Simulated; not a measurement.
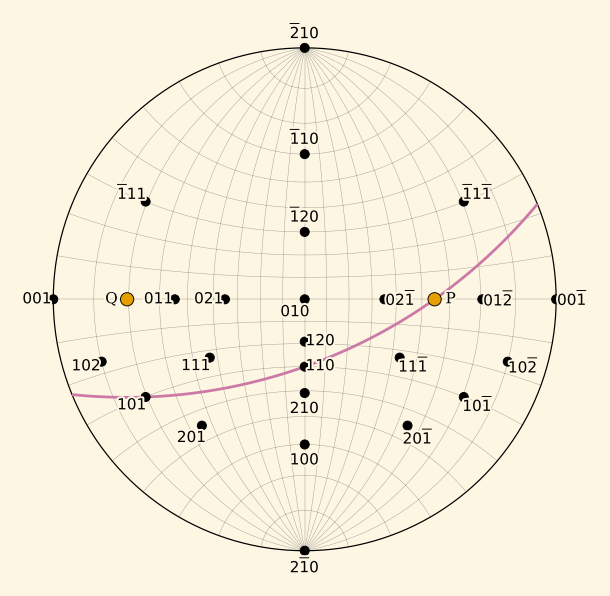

For Tl, coordinates from a relaxation with DFT, RPBE, plane waves (420 eV) with PAW, scalar-relativistic; the starting structure was generated, so it need not be a known form of this composition: stereographic projection of plane normals (upper hemisphere) centred on (0 1 0). Geometry calculated from the standardised cell; symmetry tolerance 0.002 Å.

a = 5.775 Å, b = 5.775 Å, c = 3.547 Å, α = 90.00°, β = 90.00°, γ = 120.00°.

Index the poles marked P, Q.

P is (0 1 −1), in four indices (0 1 −1 −1), 54.7° from the centre; Q is (0 1 2), in four indices (0 1 −1 2), 70.5° from the centre.

Which zone does the coloured great circle trace?

The zone [1 −1 −1]: its poles satisfy h − k − l = 0.

What is the angle between the normals of (−1 2 0) and (1 0 2), and what are their d_hkl = 1/|g|?

90.0°; d = 2.887 Å and 1.672 Å.

Timing: the RPBE relaxation behind this (3 atoms in its input) took 15 s of wall time on 2 threads of Intel Xeon Platinum 8259CL (Skylake/Cascade Lake). The host was shared, and the program was a development build.
